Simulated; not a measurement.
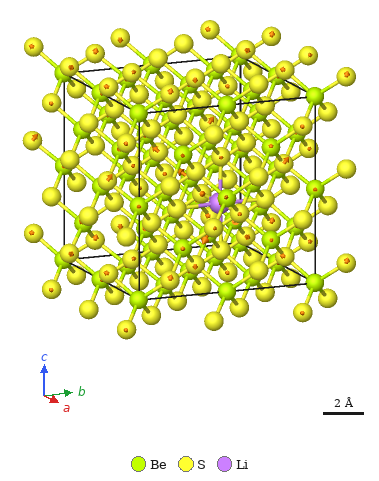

A relaxation of a defect cell of composition Be32S32Li. The starting structure is drawn; orange arrows show the displacements, magnified 5 times.

A ball-and-stick model of the cell of the calculation (origin shifted), seen slightly off an axis.

Theory: DFT, PBEsol, PAW, plane waves. Settings: plane-wave cutoff 420 eV; k-point mesh 1 × 1 × 1; mesh shifted by (0.25, 0.25, 0.25); collinear spin; atoms relaxed in a fixed cell; force threshold 0.03 eV/Å; at most 80 steps.

Question: Which element moves most?

Answer: Beryllium: up to 0.18 Å, against 0.10 Å for sulfur.

Question: What happened in the run?

Answer: The largest move is that of a Be atom, 0.18 Å roughly along [−1 −1 1]. By element the largest moves are Be 0.18 Å, S 0.10 Å, Li 0.07 Å. The lattice vectors keep their values. Some distances before and after: Be–Li 2.004 → 2.242 Å, Be–Li 2.096 → 2.244 Å, Be–Li 2.131 → 2.243 Å, Be–S 2.113 → 2.011 Å. Among the angles between lasting bonds that change: Be–S–Be 105.6° → 117.1°, Be–S–Be 107.6° → 116.2°, Be–S–Be 108.6° → 117.1°. The energy falls by 1.037 eV per cell of the calculation in 5 geometry steps. Largest force component: 1.5 eV/Å at the start, 0.021 eV/Å at the end.

Timing: the PBEsol relaxation behind this (65 atoms in its input) took 4.5 s of wall time on one NVIDIA GB200 GPU, with 8 threads of Arm Neoverse V2. Launch command: `dft run in.yaml --threads 8 --pin off --max-ram 118750MiB --runs-dir r --events-out ev --progress --plain --backend cuda --devices 0, --max-vram 170GiB`. The host was shared, so the time is rough. The program was a development build.
